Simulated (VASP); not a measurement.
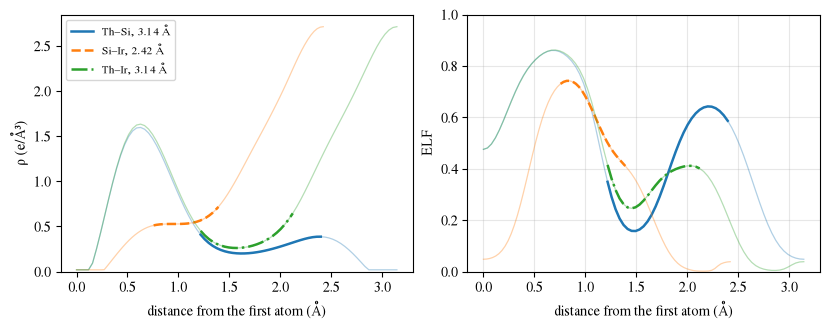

Figure 1: ThSiIr. Valence electron density and ELF along straight lines between neighbouring atoms. Thin, pale parts lie inside the atomic spheres.

Space group P-6m2; a generated structure, not necessarily the stable one; built by placing these elements on a known structure type.

Level of theory: Kohn-Sham DFT of a periodic cell, PBEsol, VASP PAW PBE potentials, recommended in VASP.

The density is the valence pseudo-density of a PAW calculation; it isn't the true density close to the nuclei.

```
Th Ir Si
1.0
     4.19330    0.00000    0.00000
    -2.09665    3.63150    0.00000
     0.00000    0.00000    4.00954
Th Ir Si
1 1 1
Direct
  0.00000 0.00000 0.00000
  0.66667 0.33333 0.50000
  0.33333 0.66667 0.50000
```

**What can be read from the curves?**

Th–Si (3.14 Å): the density is about 0.2 e/Å³ at the midpoint; the ELF peaks at about 0.65 in the valence shell of Si, 0.9 Å from its nucleus, and drops to about 0.15 between the two atoms.
Si–Ir (2.42 Å): ρ is about 0.56 e/Å³ halfway; the ELF peaks at about 0.75 in the valence shell of Si, 0.8 Å from its nucleus, and is about 0.50 at the midpoint.
Th–Ir (3.14 Å): ρ at the midpoint is about 0.26 e/Å³; the ELF is about 0.30 at the midpoint (no shared electron pair shows on this line).

Time and hardware: the PBEsol single point behind this (3 atoms in its input) took 24 s on one MPI rank of Intel Xeon 6975P-C (Granite Rapids). Launch command: `mpirun -np 1 vasp_std > vasp.out`. The host was shared with other jobs, which can slow a run.
